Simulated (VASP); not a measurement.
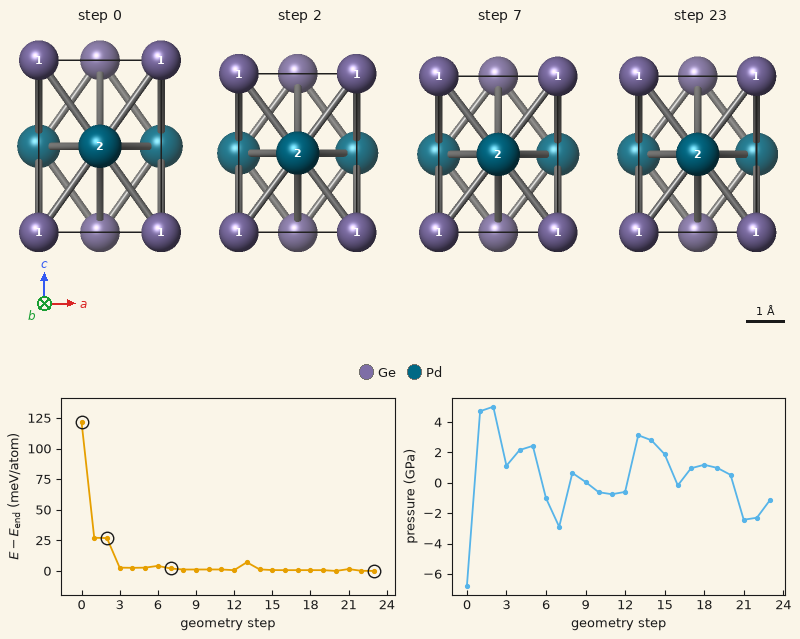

Frames of a relaxation of a crystal of GePd (a generated structure, set up in Cmmm), marked on the history of the run. Style: ball-and-stick. Shown: the conventional cell (2 times the calculation's cell), along the b axis. Lengths and directions refer to the drawn axes.

The run lets cell and atoms move.

Method: VASP, Kohn-Sham DFT of a periodic cell, PBE, VASP PAW PBE potentials, recommended.

The input:
```
ALGO = Fast ; EDIFF = 1E-4
EDIFFG = -0.08 ; ENCUT = 520
GGA = PE ; IBRION = 2
ISIF = 3 ; ISMEAR = 0
KPAR = 2 ; LASPH = T
LCHARG = F ; LREAL = F
LWAVE = F ; NELM = 60
NSW = 24 ; PREC = Normal
SIGMA = 0.15
```

Launched with:
```bash
cat potpaw_PBE.64/Ge_d/POTCAR potpaw_PBE.64/Pd/POTCAR > POTCAR
mpirun -np 2 vasp_std > vasp.out
```

What happens along the run?

Answer. The relaxation stopped without meeting its thresholds, so the last structure isn't shown to be converged. The energy falls by 122 meV per atom in 23 geometry steps. All forces vanish by symmetry, so only the cell relaxes. Pressure: −6.79 GPa at the start and −1.13 GPa at the end. No atom moves by more than 0.005 Å relative to the cell. Cell: a 3.282 → 3.157 Å (−3.8 %), b 4.585 → 4.951 Å (+8.0 %), c 4.624 → 4.192 Å (−9.3 %). Volume −5.8 %. Near-neighbour distances that change, for instance: Ge1–Pd2 2.835 → 2.624 Å, Pd2–Pd2 2.819 → 2.936 Å, Ge1–Pd2 (another image) 3.256 → 3.244 Å. Among the angles between lasting bonds that change: Pd2–Ge1–Pd2 109.3° → 106.0°, Pd2–Ge1–Pd2 70.7° → 74.0°. The space group stays Cmmm (No. 65). From step 0 to 2: volume −10.2 %, energy −95.1 meV per atom. From step 2 to 7: volume +5.9 %, energy −24.8 meV per atom. From step 7 to 23: volume −1.0 %, energy −2.0 meV per atom.

```
step  E − E(0), meV/atom  pressure, GPa  volume, Å³/atom
   0                0.00          -6.79           17.392
   1              -94.90           4.71           15.567
   2              -95.14           5.00           15.619
   3             -119.31           1.12           16.053
   4             -119.46           2.15           16.081
   5             -119.33           2.42           16.137
   6             -117.87          -1.02           16.698
   7             -119.99          -2.90           16.544
   8             -120.85           0.64           16.344
   9             -120.84           0.05           16.396
  10             -120.82          -0.62           16.416
  11             -120.83          -0.76           16.406
  12             -121.38          -0.60           16.236
  13             -114.92           3.13           15.729
  14             -120.73           2.79           16.075
  15             -121.30           1.88           16.182
  16             -121.37          -0.18           16.210
  17             -121.35           0.95           16.196
  18             -121.35           1.18           16.200
  19             -121.37           0.98           16.205
  20             -122.01           0.52           16.361
  21             -120.49          -2.44           16.605
  22             -121.90          -2.30           16.427
  23             -122.01          -1.13           16.381
```

Cost: the PBE cell relaxation behind this (2 atoms in its input) lasted 66 s of wall time on 2 MPI ranks of Intel Xeon Platinum 8488C (Sapphire Rapids). The host was shared with other jobs, which can slow a run.
